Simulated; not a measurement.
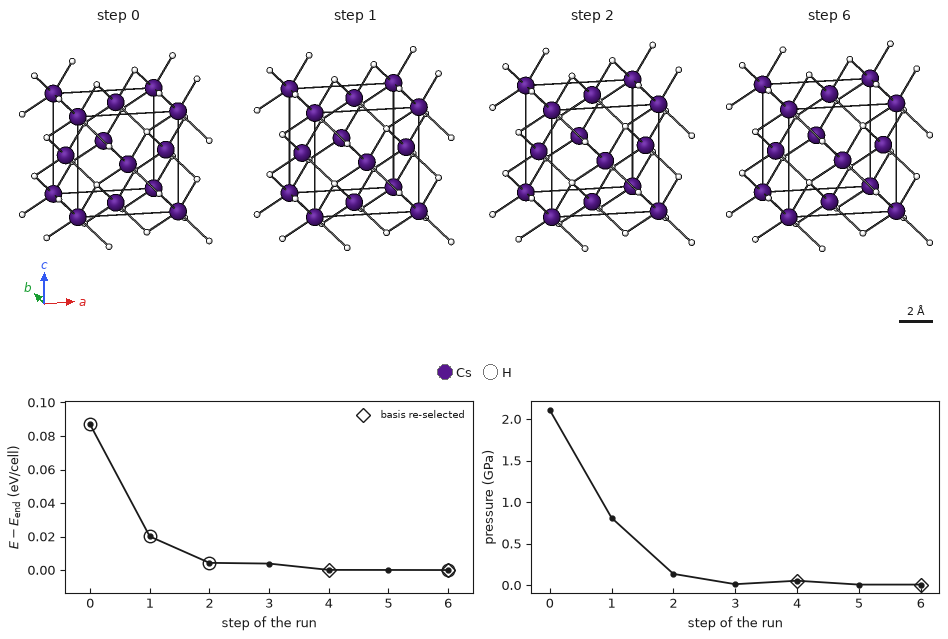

Frames of a relaxation of a crystal of CsH (built on the BeS-216 type type), marked on the history of the run. A ball-and-stick model of the conventional cell (4 times the calculation's cell), seen slightly off an axis. Lengths and directions refer to the drawn axes.

Level of theory: DFT, PBEsol, plane waves, PAW. Settings: plane-wave cutoff 420 eV; k-point mesh 6 × 6 × 6; occupations fermi dirac; smearing width 0.03 eV; no spin polarisation; cell and atoms relaxed; force threshold 0.01 eV/Å; at most 120 steps.

What happens along the run?

Answer. Over 4 accepted moves (6 points after the start) the energy falls by 86.9 meV per cell of the calculation. All forces vanish by symmetry, so only the cell relaxes. Pressure: 2.11 GPa at the start and 0.01 GPa at the end. At 2 points the geometry stayed and the basis and grid were re-selected for the new cell (energy shift of 3.8 meV per cell of the calculation at most each time). The atoms keep their places relative to the cell (all moves are under 0.005 Å). The drawn cell changes as follows: a = b = c 6.383 → 6.848 Å (+7.3 %); the volume changes by +23.5 %. Among the contacts that change: Cs–H 2.764 → 2.965 Å. The space group stays F-43m (No. 216). Energy changes below include the shifts from bases selected anew. From step 0 to 1: volume +11.8 %, energy −66.8 meV per cell of the calculation. From step 1 to 2: volume +8.0 %, energy −15.8 meV per cell of the calculation. From step 2 to 6: volume +2.3 %, energy −4.3 meV per cell of the calculation.

Time and hardware: the PBEsol relaxation behind this (2 atoms in its input) needed 2 s of wall time on 2 threads of AMD EPYC 9R45 (Zen 5), with a peak memory of 0.41 GiB. Launch command: `dft run input.yaml --threads 2 --pin off --max-ram 2211MiB --backend cpu --events-out ev --progress --plain --runs-dir out`. The host was shared with other jobs. The program was a development build.
